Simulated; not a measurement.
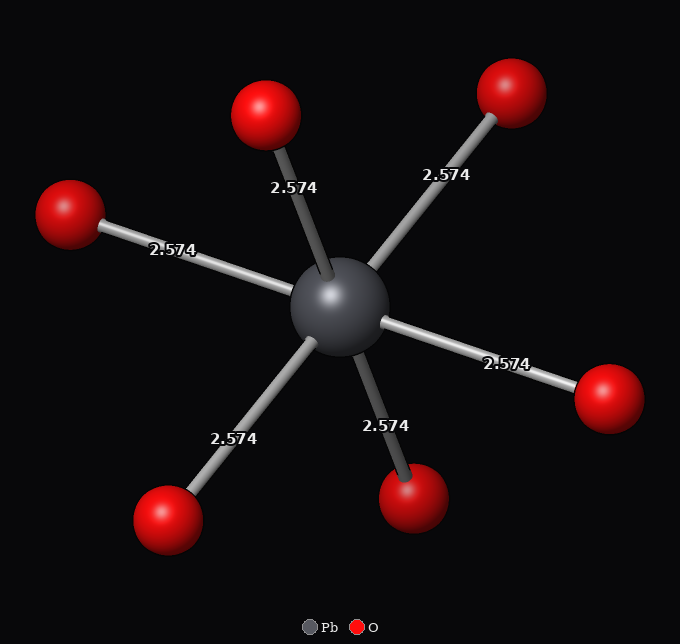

The surroundings of site Pb1 (at 0.000, 0.000, 0.000) in PbO (P6_3/mmc, No. 194), with bond lengths in Å.

The cell is taken from coordinates from a relaxation with DFT, LDA, plane waves, PAW; the starting structure was generated, so it need not be a known form of this composition.

```yaml
crystal:
  lattice:
    - [3.50258, 0.00000, 0.00000]
    - [-1.75129, 3.03332, 0.00000]
    - [0.00000, 0.00000, 6.36964]
  atoms:
    - { symbol: Pb, position: [0.00000, 0.00000, 0.00000] }
    - { symbol: Pb, position: [0.00000, 0.00000, 0.50000] }
    - { symbol: O, position: [0.33333, 0.66667, 0.25000] }
    - { symbol: O, position: [0.66667, 0.33333, 0.75000] }
```

Bond valence s = exp((R0 − d)/b), R0 fitted to published crystal structures with b = 0.37 Å; R0 in Å: Pb2+–O 2.108.

### Calculate the bond-valence sum of Pb1 from the bonds drawn.

6 × 0.284 = 1.70 v.u., against a formal valence of 2: underbonded (bonds long for this ion) by 0.30.

### And over the whole structure?

```tsv
site	x, y, z	formal valence	bond-valence sum	difference
Pb1	0.000, 0.000, 0.000	+2	1.72	-0.28
O1	0.333, 0.667, 0.250	−2	1.72	-0.28
```

These sums include all anions within 5 Å. The global instability index (root mean square of the differences over all atoms) is 0.28 v.u.: above 0.2, which by the usual rule of thumb marks a strained structure, or a parameter that doesn't suit the bond. Cells relaxed with LDA tend to have short bonds, which raises the sums.

Timing: the LDA relaxation behind this (4 atoms in its input) took 35 s (wall time) on 2 threads (processor not recorded). The program was a development build.
